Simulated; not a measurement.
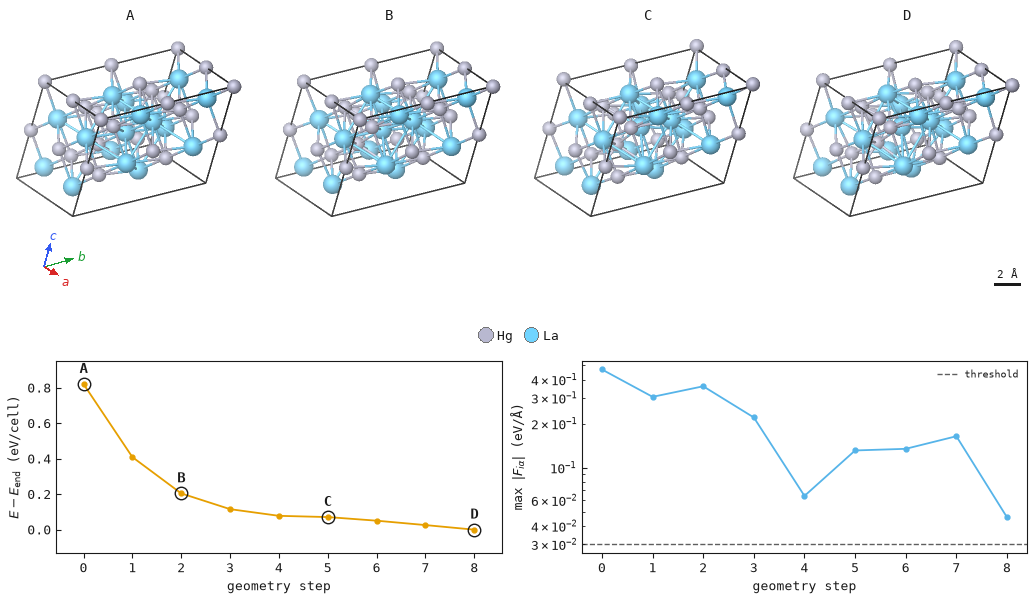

Frames of a relaxation of a defect cell of composition LaHg, marked on the history of the run. Style: ball-and-stick. Shown: the cell of the calculation, reduced to other axes (origin shifted), slightly off an axis. Lengths and directions refer to the drawn axes.

Atoms near the defect were shaken at random by about 0.03 Å in each direction, so part of the fall in energy undoes that.

Computed with DFT r2SCAN, scalar-relativistic, plane waves, PAW. Set-up: plane-wave cutoff 500 eV; k-point mesh 3 × 3 × 3; occupations gaussian; smearing width 0.05 eV; no spin polarisation; atoms relaxed in a fixed cell; force threshold 0.03 eV/Å; at most 40 steps.

**Describe the path.**

The run was cut off at its time limit before it had confirmed the relaxation, so the last structure need not be the relaxed one. Over 8 geometry steps the energy falls by 0.821 eV per cell of the calculation. Largest force component: 0.47 eV/Å at the start, 0.046 eV/Å at the end. A La atom moves most: 0.52 Å roughly along [−1 0 3]. By element the largest moves are La 0.52 Å, Hg 0.45 Å. The lattice vectors keep their values. Near-neighbour distances that change, for instance: Hg–La 3.882 → 3.396 Å, La–La 3.911 → 4.378 Å, Hg–La 3.864 → 3.398 Å, Hg–La 3.882 → 3.422 Å. Cost: 33 min on 8 threads of Arm Neoverse V2 (shared host), peak memory 10 GiB. From step 0 to 2: a La atom moves most (0.29 Å), energy −0.617 eV per cell of the calculation. From step 2 to 5: a Hg atom moves most (0.29 Å), energy −0.133 eV per cell of the calculation. From step 5 to 8: a La atom moves most (0.23 Å), energy −71.1 meV per cell of the calculation.
